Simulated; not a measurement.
# Single-point calculation, with input and output: Mo3Si

- system: Mo3Si (4 atoms in the cell)
- method: DFT PBE, scalar-relativistic, plane waves, PAW, no spin polarisation

The structure was made by swapping elements on the sites of another compound; it need not be a known phase. It belongs to a series of runs on one base structure; here: Cu3Au (L1_2) type (Pm-3m, No. 221). Figures and captions count atoms from 1; the log counts them from 0 in places.

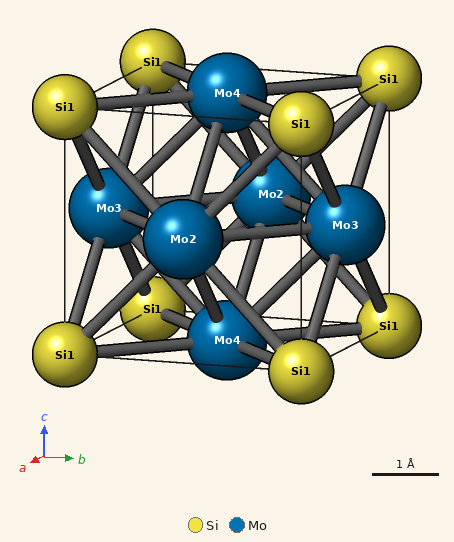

Fig. 1: The input geometry (ball-and-stick view of the cell of the calculation, seen slightly off an axis; atoms are numbered from 1 in the order of the input). Near neighbours in the crystal (not all of them lie inside the picture): Si has 12 Mo at 2.73 Å; Mo has 8 Mo at 2.73 Å and 4 Si at 2.73 Å.

## Input
```yaml
crystal:
  lattice:
    - [3.8674625842, 0.0, 0.0]
    - [0.0, 3.8674625842, 0.0]
    - [0.0, 0.0, 3.8674625842]
  atoms:
    - { symbol: Si, position: [0.0, 0.0, 0.0] }
    - { symbol: Mo, position: [0.0, 0.5, 0.5] }
    - { symbol: Mo, position: [0.5, 0.0, 0.5] }
    - { symbol: Mo, position: [0.5, 0.5, 0.0] }
basis:
  ecutwfc: 420
kpoints:
  mp_grid: { grid: [6, 6, 6] }
hamiltonian:
  xc: pbe
scf:
  occupations: { method: gaussian, width: 0.1 }
  lower_state_search: "off"
output:
  forces: true
  stress: true
  eigenvalues: true
```

Hardware: 1 thread of Intel Xeon (Granite Rapids), 176 GiB of memory available, shared host.

Run as:
```bash
dft run input.yaml --threads 1 --pin off --max-ram 2560MiB --backend cpu --events-out ev --progress --plain --runs-dir out
```

## Output
```
Engine: dft, x86_64-unknown-linux-gnu
Pseudopotentials: kind: paw
Pseudopotential: Si, paw, valence charge 4, recommended cutoff 420 eV (normal), Si.paw
Pseudopotential: Mo, paw, valence charge 14, recommended cutoff 420 eV (normal), Mo.paw
Functional definition: PBE
  parameter kappa = 0.804
  parameter beta = 0.06672455060314922
  exchange = pbe_x(kappa = kappa, mu = beta*pi^2/3)
  correlation = pbe_c(beta = beta)
Crystal: 4 atoms, lattice volume = 57.847 Å³
Basis set: ecut = 420 eV, 1141 PW (Γ), exchange–correlation on 54×54×54 points (8 copies of the dense FFT grid, shifted against one another)
Bands: 28, of which v1, the nominal top of the filled ones, is band 23 counted from 1 (22 counted from 0)
Symmetry: 48 space group operations
Space group: Pm-3m (ITA 221), of the structure as read, at distance tolerance 3.9e-5 Å
k-points: 20 of 216
Non-local potential: Si, projectors of the file, l = 0: 2, l = 1: 2, l = 2: 2
Non-local potential: Mo, projectors of the file, l = 0: 3, l = 1: 2, l = 2: 2, l = 3: 1
PAW form: soft (Blöchl's): semilocal exchange-correlation on the pseudo side does not see the compensation charge
PAW one-centre angular grid: Si, 110 points (default); XC on 64 Gauss nodes
PAW one-centre angular grid: Mo, 590 points (default); XC on 64 Gauss nodes
Initial density: superposition of atomic densities (neutral atoms: chi_scale 0, normalization atom), corrected by the library's trained network
Initial wavefunctions: pseudopotential atomic-orbital guess
Functional: x = pbe(κ = 0.804, μ = 0.2195149727645171), c = pbe(β = 0.06672455060314922)
SCF iter   1: F=—  HF=-15503.684473 eV  |F-HF|=—  |Δ(HF+E_count)|=         —  Δρ=3.13e-3  dr2=7.06e-3  ethr=1.77e-3  ⟨swp⟩=5.1  Hψ=2249  notcnv=0
preconditioner: auto → Kerker (q_TF=auto, 2.626 Å⁻¹)  [metal: Δε(μ)=0.046 eV  Ē_g=4.816 eV  σ=0.100 eV  W_gap=0.25  n_scr=18 (ndim 8)  ℏωp=22.9 eV  f_vac=0.000  D(μ)=3.29/eV (n_scr^D=26)]
SCF iter   2: F=—  HF=-15503.683713 eV  |F-HF|=—  |Δ(HF+E_count)|=   7.60e-4  Δρ=1.82e-3  dr2=2.81e-3  ethr=1.54e-5  ⟨swp⟩=1.5  Hψ=755  notcnv=0
SCF iter   3: F=—  HF=-15503.683048 eV  |F-HF|=—  |Δ(HF+E_count)|=   6.66e-4  Δρ=2.89e-4  dr2=3.88e-5  ethr=6.10e-6  ⟨swp⟩=2.0  Hψ=767  notcnv=0
SCF iter   4: F=—  HF=-15503.683014 eV  |F-HF|=—  |Δ(HF+E_count)|=   3.31e-5  Δρ=6.28e-5  dr2=2.20e-6  ethr=8.44e-8  ⟨swp⟩=2.5  Hψ=900  notcnv=0
iter 5 did not close the SCF: its close was put off for the readings that it lacked (scf_convergence_deferred on its scf_iter line)
SCF iter   5: F=-15503.683014 eV  HF=-15503.683014 eV  |F-HF|=2.22e-9  |Δ(HF+E_count)|=   3.26e-7  Δρ=1.17e-5  dr2=4.50e-8  ethr=4.79e-9  ⟨swp⟩=2.1  Hψ=730  notcnv=0
SCF iter   6: F=-15503.683014 eV  HF=-15503.683014 eV  |F-HF|=2.24e-10  |Δ(HF+E_count)|=   7.60e-9  Δρ=1.40e-6  dr2=8.53e-10  ethr=9.79e-11  ⟨swp⟩=2.8  Hψ=1833  notcnv=0
SCF 1 converged in 6 iterations: F = -15503.683014 eV  dr2 = 8.53e-10
  greatest PAW one-centre occupation: 0.998 electrons in one spin orbital (limit 2), on the Mo atom at site 3 (counted from 0), in its partial waves of l = 0
SCF converged after 6 iterations
Free energy (F): -15503.683014 eV
Harris-Foulkes:  -15503.683014 eV  (|F-HF|=2.24e-10)
Internal energy: -15503.667149 eV  (E = F + TS)
E sigma→0 (E₀):  -15503.675082 eV
Entropy (-TS):   -0.015865 eV (-3.966 meV/atom)
Fermi energy:    20.156775 eV
--- Per-component energies (eV) ---
  E_band       = -156.283914
  E_kinetic    = 1375.466730
  E_local      = -2742.407223  (includes V_loc(G=0)·N_el)
  E_nonlocal   = 455.660340
  E_hartree    = 965.120896
  E_xc         = -609.537640
  E_vxc        = -739.126596  (∫ρ·V_xc dr)
  E_paw        = -10117.945199  (= ΣΔE_a)
  E_vpaw       = -436.119204  (= ΣTr[D̂ρ^β])
  E_aug_tail   = 0.000156  (compensation charges beyond the density's cutoff)
  E_ewald      = -4830.025209
  E_smearing   = -0.015865  (= −TS)
  E_closure    = -0.000000  (closes the sum)
  Σ components = -15503.683014   (vs F -15503.683014, Δ=0.00e0)
--- Forces (eV/Å), atoms counted from 1 ---
  atom   1  Si    -0.00000000     0.00000000     0.00000000
  atom   2  Mo     0.00000000     0.00000000    -0.00000000
  atom   3  Mo    -0.00000000    -0.00000000    -0.00000000
  atom   4  Mo     0.00000000     0.00000000     0.00000000
  max |Σ_I F_I| component: 3.67e-29 eV/Å
--- Stress (GPa, compression-positive) ---
        9.459527       0.000000       0.000000
        0.000000       9.459527       0.000000
        0.000000       0.000000       9.459527
  P = ⅓ Tr σ = 9.4595 GPa (94.595 kbar)
--- Band table (eV; the first three rows and the last of 20) ---
  k-point 0: bands = ["-41.1510", "-40.8147", "-40.8147", "-15.7061", "-15.7061", "-15.7061", "-14.9716", "-14.9716", "-14.9716", "-14.5199", "-14.5199", "-14.5199", "9.1527", "13.6779", "15.3654", "15.3654", "15.5795", "15.5795", "15.5795", "19.2466", "19.2466", "19.2466", "20.1812", "20.1812", "20.1812", "22.5670", "22.5670", "24.0389"]
  k-point 1: bands = ["-41.1313", "-40.8348", "-40.8144", "-15.6622", "-15.6622", "-15.6392", "-14.9889", "-14.9889", "-14.9798", "-14.6103", "-14.5522", "-14.5522", "9.4615", "14.0043", "15.0798", "15.6822", "15.6822", "15.7242", "15.7368", "18.6058", "18.6058", "18.8858", "19.8572", "21.1972", "21.1972", "22.0863", "22.5823", "23.5056"]
  k-point 2: bands = ["-41.0804", "-40.8863", "-40.8138", "-15.5548", "-15.5548", "-15.4513", "-15.0447", "-15.0447", "-14.9962", "-14.8450", "-14.6151", "-14.6151", "10.2710", "14.0382", "14.8912", "15.8115", "15.8115", "16.0823", "16.6996", "18.4324", "18.4324", "18.8197", "19.1680", "20.8758", "21.2562", "21.2562", "21.9715", "22.8244"]
  k-point 19: bands = ["-40.9243", "-40.9243", "-40.9243", "-16.0873", "-15.6343", "-15.6343", "-15.6343", "-14.5721", "-14.5721", "-14.5721", "-14.5347", "-14.5347", "10.3990", "15.3794", "15.3794", "15.3794", "17.2892", "17.2892", "17.2892", "18.4524", "18.4524", "18.4524", "19.9972", "19.9972", "19.9972", "21.0966", "21.0966", "21.6467"]
```

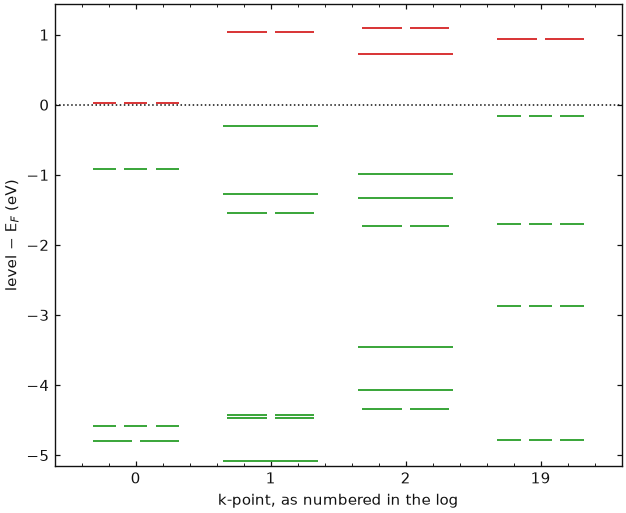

Fig. 2: Kohn–Sham levels near the Fermi level (dotted) at the few k-points that the log prints; levels within 0.02 eV of each other stand side by side. The system is metallic on the full mesh.

## Summary

| quantity | value |
| --- | --- |
| outcome | converged |
| space group (tolerance 0.01 Å) | Pm-3m (221) |
| electrons treated | 46 |
| free energy | −15503.6830 eV |
| Fermi energy | 20.157 eV |
| gap on the k-point mesh | none (metallic) |
| pressure | 9.46 GPa |
| largest force (length of the vector) | under 0.001 eV/Å |
| wall time | 1 s |
| peak memory | 0.34 GiB |

## Notes

The cell is under a pressure of 9.5 GPa at this level, so it is not at its volume of zero pressure.
